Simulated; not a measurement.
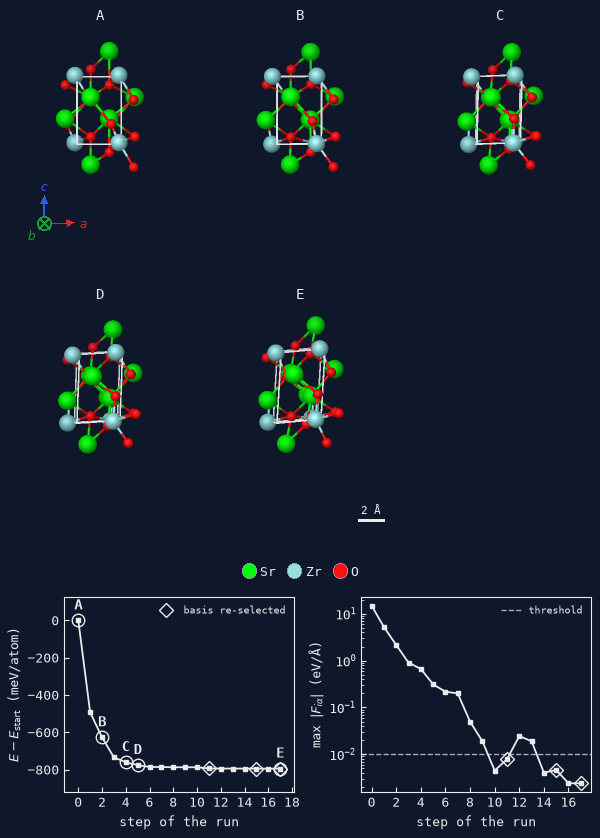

Frames of a relaxation of a crystal of Sr$_{2}$ZrO$_{4}$ (built on the K2PdF4-12 type type), marked on the history of the run. The picture is a ball-and-stick view of the cell of the calculation, reduced to other axes, seen along the b axis. Lengths and directions refer to the drawn axes.

Case: shaken.

The calculation used DFT, PBEsol, plane waves, PAW.

The input:
```yaml
crystal:
  lattice:
    - [5.1322081153, -2.966017745, 0.0341290158]
    - [5.1981635802, 3.0784230599, 0.0358267396]
    - [-0.0432581185, 0.000922142, 3.445958493]
  atoms:
    - { symbol: Sr, position: [0.3432609145, 0.3033950447, 0.3081883824] }
    - { symbol: Sr, position: [0.6852401606, 0.6207364614, 0.7320462622] }
    - { symbol: Zr, position: [-0.0236910593, -0.0212362423, -0.0471118778] }
    - { symbol: O, position: [0.0872586114, 0.7036437308, 0.7733112667] }
    - { symbol: O, position: [0.3432344389, 0.8917651867, 0.3150614456] }
    - { symbol: O, position: [0.8872386383, 0.3445024714, 0.2877474083] }
    - { symbol: O, position: [0.6666073691, 0.1217814526, 0.7389895629] }
kpoints:
  mp_grid: { grid: [4, 4, 6] }
hamiltonian:
  xc: pbesol
scf:
  occupations: { method: fermi_dirac, width: 0.05 }
relax:
  f_tol: 0.01
  cell: {}
  max_steps: 120
```

Run as
```bash
dft run input.yaml --threads 4 --pin off --max-ram 4608MiB --backend cpu --events-out ev --progress --plain --runs-dir out
```

Describe the path.

After 14 accepted moves (17 points after the start) the energy has fallen by 794 meV per atom. The largest force component goes from 15 to 0.0024 eV/Å. Pressure: 22.17 GPa at the start and −0.02 GPa at the end. The SCF was repeated 3 times at an unchanged geometry on a basis and grid sized afresh for the cell, which shifted the energy by 6.1 meV per atom at most. The atom that moves furthest relative to the cell is O4 (0.58 Å roughly along [3 −1 2]). By element the largest moves are O 0.58 Å, Zr 0.40 Å, Sr 0.31 Å. The drawn cell changes as follows: a 3.446 → 3.457 Å (+0.3 %), b 5.928 → 5.731 Å (−3.3 %), c 6.041 → 6.255 Å (+3.5 %), α 60.7° → 61.2°, β 89.7° → 83.5°, γ 89.7° → 95.4°; the volume changes by −1.1 %. Among the contacts that change: Zr3–O5 2.959 → 2.026 Å, Sr2–O7 2.974 → 2.495 Å, Zr3–O4 1.582 → 2.020 Å, Sr2–Zr3 3.745 → 3.308 Å. New near contacts form, among them: Zr3–O5 (2.96 → 2.03 Å). Among the angles between lasting bonds that change: Sr1–O4–Zr3 160.9° → 122.7°, Sr1–O4–Zr3 114.7° → 140.2°, O6–Sr2–O7 117.1° → 138.1°. The space group stays P1 (No. 1). The run took 66 s on 4 threads of Arm Neoverse V2 (shared host), peak memory 0.49 GiB. Energy changes below include the shifts from bases selected anew. From step 0 to 2: Zr3 moves most (0.38 Å), volume +1.4 %, energy −627 meV per atom. From step 2 to 4: O5 moves most (0.21 Å), volume −3.9 %, energy −133 meV per atom. From step 4 to 5: O4 moves most (0.11 Å), volume −1.2 %, energy −15.6 meV per atom. From step 5 to 17: O6 moves most (0.17 Å), volume +2.7 %, energy −18.6 meV per atom.

```tsv
step	E − E(0), meV/atom	largest force component, eV/Å	pressure, GPa	volume, Å³/atom	note
0	0.00	14.9323	22.17	15.369	
1	-492.79	5.2214	4.12	15.665	
2	-626.77	2.1578	-0.42	15.582	
3	-733.89	0.9070	-1.06	15.182	
4	-759.95	0.6643	0.41	14.973	
5	-775.53	0.3115	2.30	14.791	
6	-785.32	0.2171	-0.09	15.180	
7	-785.58	0.1994	-0.02	15.180	
8	-786.83	0.0498	0.01	15.153	
9	-786.95	0.0191	-0.05	15.154	
10	-786.97	0.0045	0.01	15.149	
11	-793.08	0.0078	0.50	15.149	same geometry, new basis
12	-793.87	0.0244	0.02	15.195	
13	-793.92	0.0190	0.01	15.194	
14	-793.94	0.0041	-0.01	15.193	
15	-794.13	0.0046	0.02	15.193	same geometry, new basis
16	-794.14	0.0024	-0.02	15.192	
17	-794.15	0.0024	-0.02	15.192	same geometry, new basis
```
